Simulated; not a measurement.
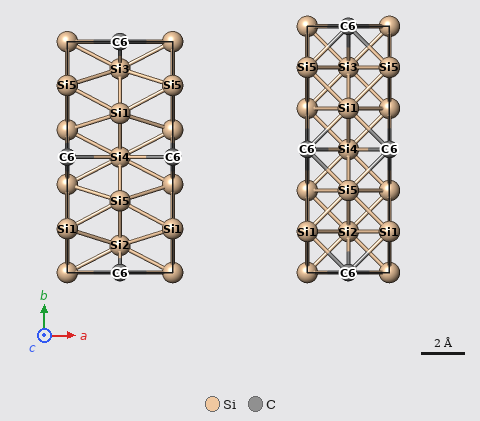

Two geometries of solid Si$_{5}$C (a generated structure, set up in Cmmm) (coarse preliminary run), drawn at one scale. One is the start of a relaxation, the other its converged end. The picture is a ball-and-stick view of the conventional cell (2 times the calculation's cell), seen along the c axis. Lengths and directions refer to the drawn axes.

These are results of DFT PBE, scalar-relativistic, plane waves, PAW, not measurements. Settings: plane-wave cutoff 420 eV; k-point mesh 6 × 6 × 4; occupations gaussian; smearing width 0.1 eV; no spin polarisation; cell and atoms relaxed; force threshold 0.04 eV/Å; at most 70 steps.

Q: Which of the two is the end point?

A: The left one is the relaxed one. After 18 accepted moves (21 points after the start) the energy has fallen by 485 meV per atom. The largest force component goes from 0.57 to 0.018 eV/Å. Pressure: −9.28 GPa at the start and 0.09 GPa at the end. The line search rejected the trial step at point 11 of the run, counted from 0. At 2 points the geometry stayed and the basis and grid were re-selected for the new cell (energy shift of 9.5 meV per atom at most each time). The largest moves relative to the cell, 0.53 Å, are those of Si2 and Si3. Si2 goes along −b. C stays in place. The volume changes by −10.2 %, with a 3.897 → 5.000 Å (+28.3 %), b 11.692 → 10.963 Å (−6.2 %), c 3.897 → 2.910 Å (−25.3 %). Some distances before and after: Si2–Si3 3.897 → 2.584 Å, Si2–Si3 (another image) 2.756 → 3.827 Å, Si1–Si1 3.897 → 2.910 Å, Si2–C6 2.756 → 1.946 Å. Among the angles between lasting bonds that change: Si3–Si1–Si3 90.0° → 69.1°, Si3–Si1–Si4 90.0° → 110.4°, Si4–Si1–Si4 90.0° → 70.0°. The space group stays Cmmm (No. 65).

Limits of the set-up: the k-point mesh may be coarse for a cell with partly filled bands.

Run time: the PBE cell relaxation behind this (6 atoms in its input) needed 3.2 min of wall time on one thread of Intel Xeon at 2.5 GHz (Skylake/Cascade Lake), with a peak memory of 0.41 GiB. Launch command: `dft run input.yaml --threads 1 --pin off --max-ram 2560MiB --backend cpu --events-out ev --progress --plain --runs-dir out`. The host was shared, and the program was a development build.
